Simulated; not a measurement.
# Single-point calculation of TaN (part 3 of 3)

Continued. System: TaN (F-43m, 2 atoms in the cell). Method: DFT r2SCAN+U+J, scalar-relativistic, plane waves, PAW, U = 4 eV, J = 0.9 eV on Ta atom 1 d, spin-polarised; cutoff 500 eV, 7×7×7 k-mesh, Gaussian smearing of 0.05 eV, collinear spins. The structure was built on a prototype by a generator; it need not be a known phase. It belongs to a series of runs on one base structure; here: natural orbitals of the symmetric run, filled by rank.

Geometry of the input (Å; fractional positions):
```
0.0000  2.4911  2.4911
2.4911  0.0000  2.4911
2.4911  2.4911  0.0000
Ta 0.0000  0.0000  0.0000
N  0.2500  0.2500  0.2500
```

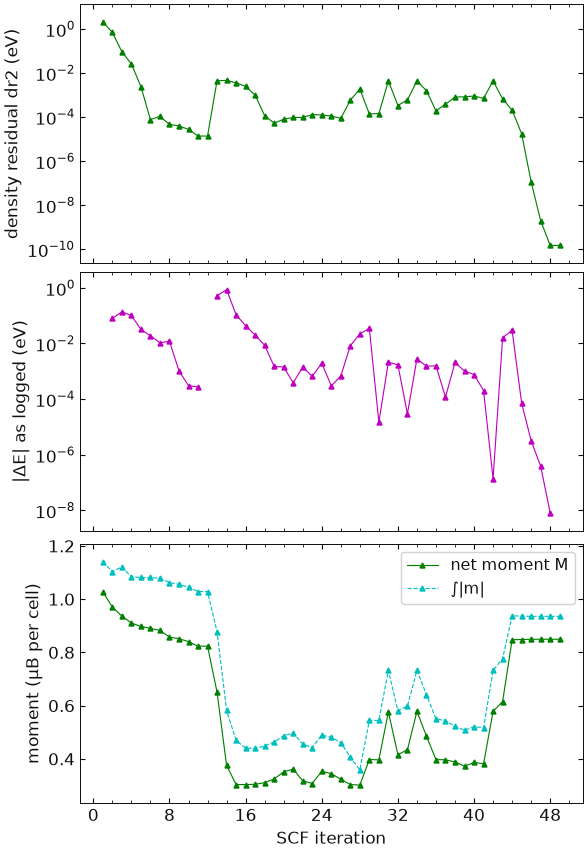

Convergence of the self-consistent field: density residual dr2, size of the energy change and magnetic moment against the SCF iteration. The residual falls unevenly and jumps up by a factor of two or more 8 times on the way down. The net moment goes from 1.0 to 0.8 μB per cell, with excursions between 0.3 and 1.0 on the way.

```
SCF converged after 49 iterations
Magnetization: 0.8490 μB (9.4245 up, 8.5755 down)
Absolute magnetization: 0.9369 μB (∫|ρ↑−ρ↓|, with the PAW one-centre terms)
Spin contamination: 0.0757 ħ² per cell (⟨S²⟩ above its minimum at these occupations)
Per-site moments (μB) at R_I (Å): [(0.435096903276353, 0.8899249380859772), (-0.010912453668658144, 0.8899249380859772)]
Free energy (F): -10326.966859 eV
Harris-Foulkes:  -10326.966859 eV  (|F-HF|=4.73e-11)
Internal energy: -10326.965332 eV  (E = F + TS)
E sigma→0 (E₀):  -10326.966095 eV
Entropy (-TS):   -0.001528 eV (-0.764 meV/atom)
Fermi energy:    13.789099 eV
--- Per-component energies (eV) ---
  E_band       = -184.464214
  E_kinetic    = 492.934064
  E_local      = -953.197788  (includes V_loc(G=0)·N_el)
  E_nonlocal   = 58.374451
  E_hartree    = 321.869348
  E_xc         = -262.002545
  E_vxc        = -303.622564  (∫ρ·V_xc dr)
  E_hubbard    = 2.751195  (on-site DFT+U / exact-exchange correction)
  E_vhub       = 0.082136  (the Hubbard potential's part of the band-sum identity)
  E_paw        = -8550.907042  (= ΣΔE_a)
  E_vpaw       = -138.745939  (= ΣTr[D̂ρ^β])
  E_aug_tail   = 0.000106  (compensation charges beyond the density's cutoff)
  E_vtau       = 15.972287  (kinetic-family band-sum trace: ∫τ·v_τ [+ j·A + Jᵃ·Aᵃ] dr)
  E_ewald      = -1436.001276
  E_core_change = -0.785845  (= ΣΔE_core)
  E_smearing   = -0.001528  (= −TS)
  E_closure    = 0.000000  (closes the sum)
  Σ components = -10326.966859   (vs F -10326.966859, Δ=0.00e0)
--- DFT+U+J on-site energies (Liechtenstein; fll double counting; per corrected site; eV) ---
  site 0 (l=d): U=4.0000  J=0.9000  Tr N=3.4969  E_int=18.863735  E_dc=16.112540  E_U=2.751195
--- Specified on-site occupations, and those of the state reported ---
  electrons in the specified blocks: 2.1000 specified, 3.4969 found
  site 0 (l=d) ↑: largest change of an orbital's occupation 0.8684; electrons 2.0000 specified, 2.1868 found; spectral distance 0.7580
  site 0 (l=d) ↓: largest change of an orbital's occupation 0.3417; electrons 0.1000 specified, 1.3101 found; spectral distance 0.6007
--- Forces (eV/Å), atoms counted from 1 ---
  atom   1  Ta     0.00000000     0.00000000    -0.00000000
  atom   2  N     -0.00000000     0.00000000     0.00000000
  max |Σ_I F_I| component: 2.78e-17 eV/Å
--- Stress (GPa, compression-positive) ---
      -18.543356       0.000000       0.000000
        0.000000     -17.987400      -0.000000
        0.000000      -0.000000     -18.543356
  P = ⅓ Tr σ = -18.3580 GPa (-183.580 kbar)
--- Band table (eV; the first three rows and the last of 80) ---
  k-point 0 ↑: bands = ["-57.5221", "-23.4164", "-23.3041", "-23.3041", "-3.4921", "7.6211", "7.6211", "8.2974", "12.0967", "12.5678", "15.0892", "19.0843", "19.0843", "19.9884"]
  k-point 1 ↑: bands = ["-57.5199", "-23.4408", "-23.3347", "-23.3111", "-3.2990", "7.3623", "7.7275", "8.2868", "12.0225", "13.5760", "14.9202", "18.7039", "19.1447", "19.9927"]
  k-point 2 ↑: bands = ["-57.5135", "-23.5210", "-23.3767", "-23.3268", "-2.8744", "7.0868", "7.8684", "8.4555", "12.2197", "14.8430", "15.1539", "17.8484", "18.6718", "19.5668"]
  k-point 39 ↓: bands = ["-57.1371", "-23.4491", "-22.6674", "-22.6404", "-2.2240", "7.1239", "9.3158", "9.4405", "12.1105", "15.2830", "16.8825", "17.6880", "19.2423", "23.0039"]
Occupation matrices written to [file]
--- Löwdin populations: 2 sites ---
  site symbol       q [e]    m [muB]
     0     Ta     12.0092     0.8942
     1      N      5.8575    -0.0419
  spilling = 0.007408 (of n_electrons = 18.000000)
--- Occupation matrices: 1 shell (run DFT+U table (all-electron-ortho-atomic); ε = 9.02e-4) ---
  Ta0 d_5D: site group Td (-43m)
  Ta0 d_5D up     Tr n = 2.1868  λ = 0.156 0.312 0.415 0.415 0.888  [x2-y2 0.75 (E 1.00) E(1.00) | xz 1.00 (T2 1.00) T2(1.00) | 2× yz 0.50 (T2 1.00) T2(1.00) | z2 0.75 (E 1.00) E(1.00)]
  Ta0 d_5D dn     Tr n = 1.3101  λ = 0.090 0.153 0.344 0.362 0.362  [z2 0.75 (E 1.00) E(1.00) | x2-y2 0.75 (E 1.00) E(1.00) | xz 1.00 (T2 1.00) T2(1.00) | 2× yz 0.50 (T2 1.00) T2(1.00)]
  specified occupation → Ta0 d_5D up: matrix, ‖Δ‖_F = 1.2142, Tr Δ = -0.1868, displaced = 1.2035, d_λ = 0.7580; orbital distance = 1.2247
  specified occupation → Ta0 d_5D dn: matrix, ‖Δ‖_F = 0.6007, Tr Δ = -1.2101, displaced = 0.6051, d_λ = 0.6007; orbital distance = 0.0000
  Tr n, λ and their labels are of the run-group-symmetrised matrices; stabiliser: 8 of 48 elements of G0×{1,Θ} (closed), max defect 1.2e-15 at τ = 1.9e-4
```

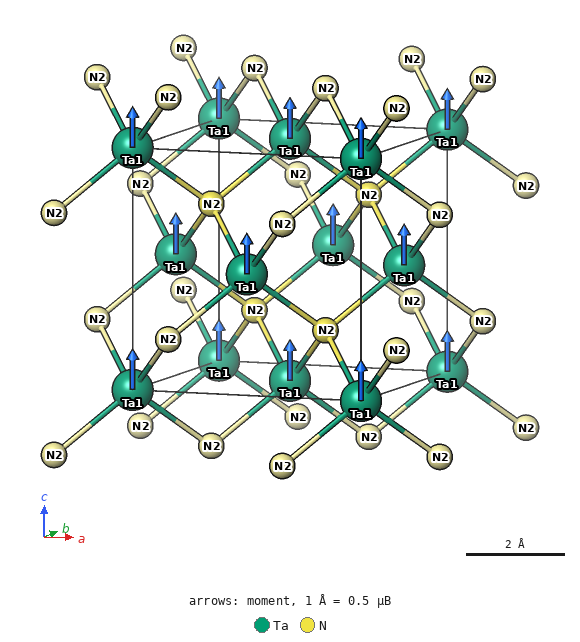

Magnetic moments of the sites as blue arrows (ball-and-stick view of the cell 4 times as large as that of the calculation, set on its symmetry axes, seen slightly off an axis; neighbours outside the cell are drawn fainter; atoms are numbered from 1 in the order of the input); small moments hardly show. The run is collinear, so the axis drawn is arbitrary. Site moments: Ta1 (0.44 μB). They are counted near the atoms and needn't add up to the moment of the cell.

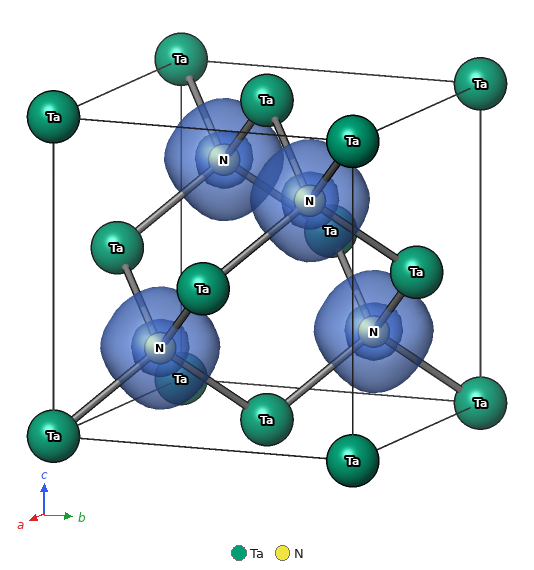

Isosurface of the electron localisation function at 0.7 (blue), seen slightly off an axis. Core shells and regions of very low density are left out. Sticks mark near contacts. The outline is the cell set on symmetry axes. Values along some short contacts: Ta–N (2.16 Å): the ELF is about 0.25 at the midpoint; no shared pair; the contact is polar. The plotted fields are those of the smooth pseudo-waves, so they aren't physical inside the PAW spheres.

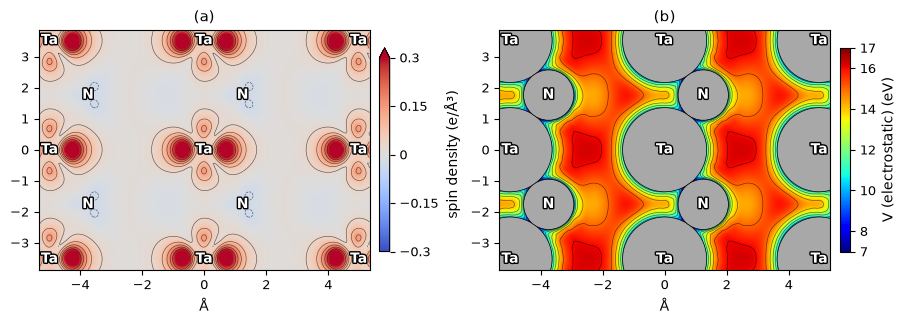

(a) spin density; (b) electrostatic potential (local pseudopotential plus Hartree) felt by an electron on the (011) plane of the conventional cell. Grey discs, where drawn, cover atomic cores. The cell of the calculation (2 atoms) carries 0.8 μB net. Outside the cores the potential energy rises away from the atoms and is highest about 2.2 Å from the nearest atoms; outside the discs it spans about 9 eV, and its zero is arbitrary.

Run time: the run behind this (2 atoms in its input) took 79 s of wall time on 2 threads of Arm Neoverse N1, with a peak memory of 0.48 GiB. Launch command: `dft run input.yaml --threads 2 --pin off --max-ram 3072MiB --backend cpu --events-out ev --progress --plain --runs-dir out`. The host was shared with other jobs. The program was a development build.
